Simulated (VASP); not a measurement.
**HgSe: density, localisation and related maps**

```yaml
crystal:
  lattice:
    - [6.18533, 0.00000, 0.00000]
    - [0.00000, 0.00000, -6.18533]
    - [0.00000, 6.18533, 0.00000]
  atoms:
    - { symbol: Hg, position: [0.50000, 0.50000, 0.00000] }
    - { symbol: Hg, position: [0.00000, 0.50000, 0.50000] }
    - { symbol: Hg, position: [0.00000, 0.00000, 0.00000] }
    - { symbol: Hg, position: [0.50000, 0.00000, 0.50000] }
    - { symbol: Se, position: [0.25000, 0.75000, 0.25000] }
    - { symbol: Se, position: [0.75000, 0.75000, 0.75000] }
    - { symbol: Se, position: [0.75000, 0.25000, 0.25000] }
    - { symbol: Se, position: [0.25000, 0.25000, 0.75000] }
```

Space group F-43m; a generated structure, not necessarily the stable one.

Method: Kohn-Sham DFT of a periodic cell, PBE, VASP PAW PBE potentials, recommended (VASP 6.6.1).

The density is the valence pseudo-density of a PAW calculation; it isn't the true density close to the nuclei.

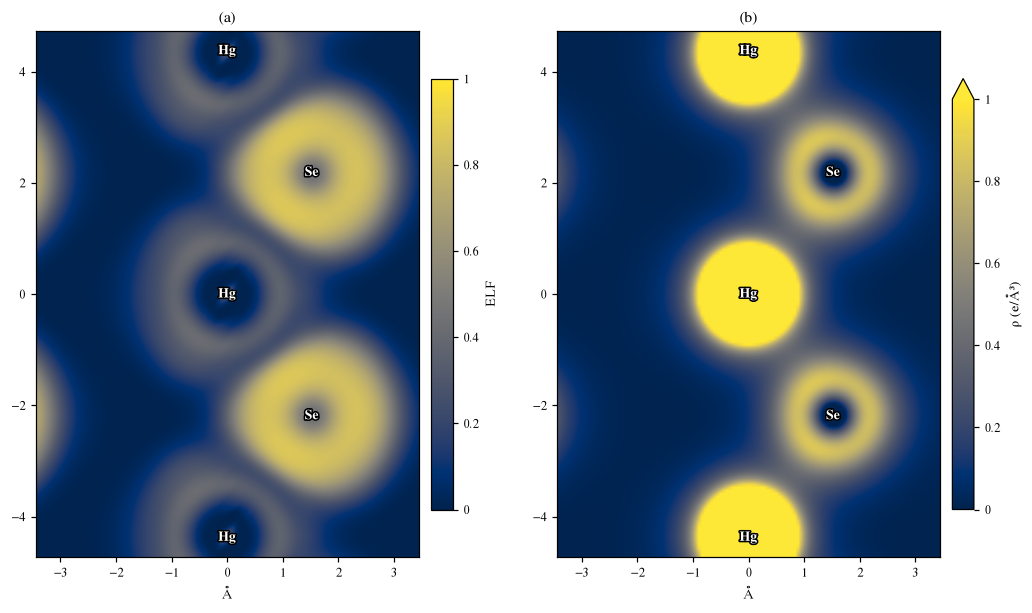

Figure 1. (a) ELF; (b) valence charge density (pseudo) on the (110) plane of the conventional cell.

What do the fields say about this system?

The plane passes through Hg and Se nuclei.
Hg–Se (2.68 Å): the density is about 0.39 e/Å³ at the midpoint; the ELF is about 0.35 at the midpoint.
Between the atoms the lowest density in this plane is 0.008 e/Å³.

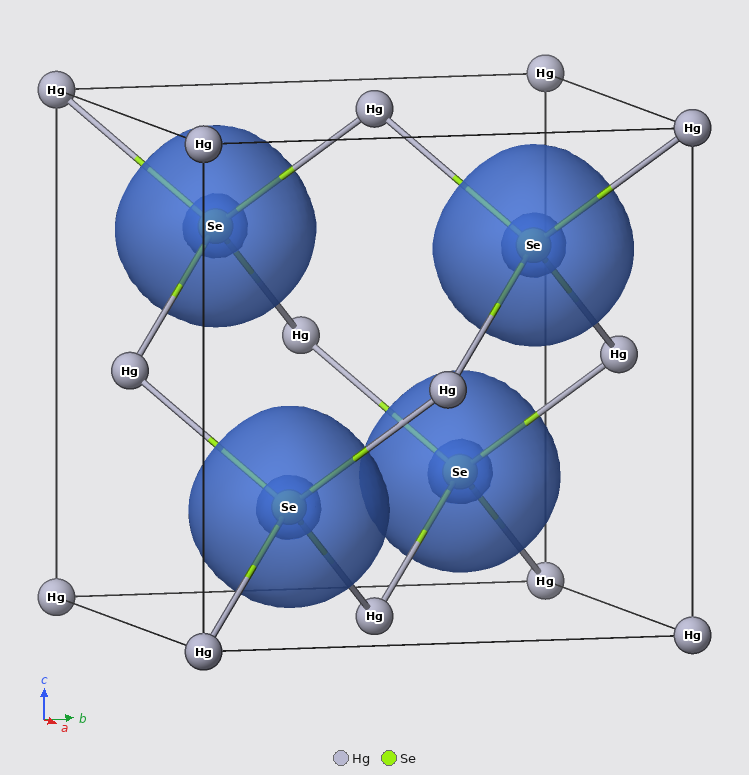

Figure 2. Isosurface of the electron localisation function at 0.7 (blue), seen slightly off an axis. Only the valence region is drawn (cores and ρ < 0.01 e/Å³ removed). Sticks mark near contacts.

What do the ELF domains correspond to?

The surface consists of four regions wrapped around Se (the valence shell of each), counted in one cell of 8 atoms. Any copies at cell faces, edges or corners count once.

Run time: the PBE single point behind this (2 atoms in its input) needed 19 s of wall time on one MPI rank of Intel Xeon Platinum 8259CL (Skylake/Cascade Lake). The command was `mpirun -np 1 vasp_std > vasp.out`. The host was shared, so the time is rough.
